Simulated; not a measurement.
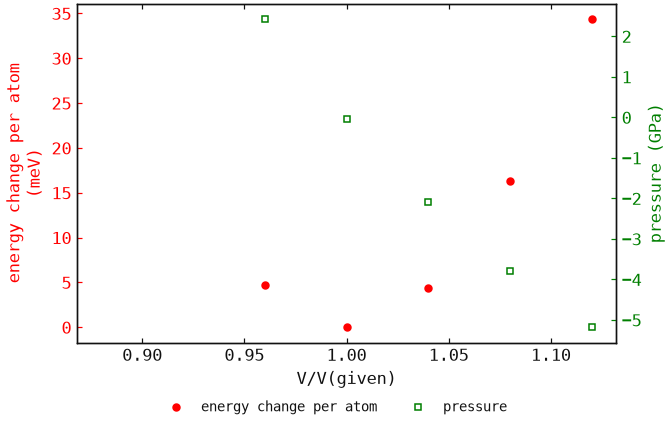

The picture above shows the energy change per atom and pressure against V/V(given) for Cr, space group Pm-3m (No. 221).

The given structure:
```cif
data_structure
_symmetry_space_group_name_H-M 'P 1'
_symmetry_Int_Tables_number 1
_cell_length_a 3.5681
_cell_length_b 3.5681
_cell_length_c 3.5681
_cell_angle_alpha 60.000
_cell_angle_beta 60.000
_cell_angle_gamma 60.000
_cell_volume 32.12
loop_
_atom_site_label
_atom_site_type_symbol
_atom_site_fract_x
_atom_site_fract_y
_atom_site_fract_z
_atom_site_occupancy
Cr1 Cr 0.00000 0.00000 0.00000 1
Cr2 Cr 0.50000 0.50000 0.50000 1
```

How it was computed, with an electronic-structure code: plane-wave DFT, scalar-relativistic PAW made under PBE with cores redone for the functional, no dispersion; the given relaxed cell is scaled uniformly, energy at zero smearing counts from the unscaled cell, pressure at the given Fermi-Dirac smearing is positive in compression. Level: r2SCAN, spin-polarised. The state reached is antiferromagnetic.

```csv
setting,value
wave cutoff,500 eV
smearing width,0.05 eV
k mesh,12×12×12
```

V(given) is 16.06 Å³/atom.

The points at V/V(given) 0.88 and 0.92 are left out of the plot. What values does the calculation give there?

```csv
V/V(given),energy change per atom (meV),pressure (GPa)
0.88,48.28,8.62
0.92,20.39,5.29
```

Keep in mind: search for a lower magnetic state is off.

Time and hardware: 7 timed runs behind this (r2SCAN equation of state; inputs of 2 atoms) took 16 to 31 s of wall time each (median 21 s), on one thread of Intel Xeon Platinum 8259CL (Skylake/Cascade Lake). Launch command: `dft run input.yaml --threads 1 --pin off --max-ram 3584MiB --backend cpu --events-out ev --progress --plain --runs-dir out`. The hosts were shared, and the program was a development build.
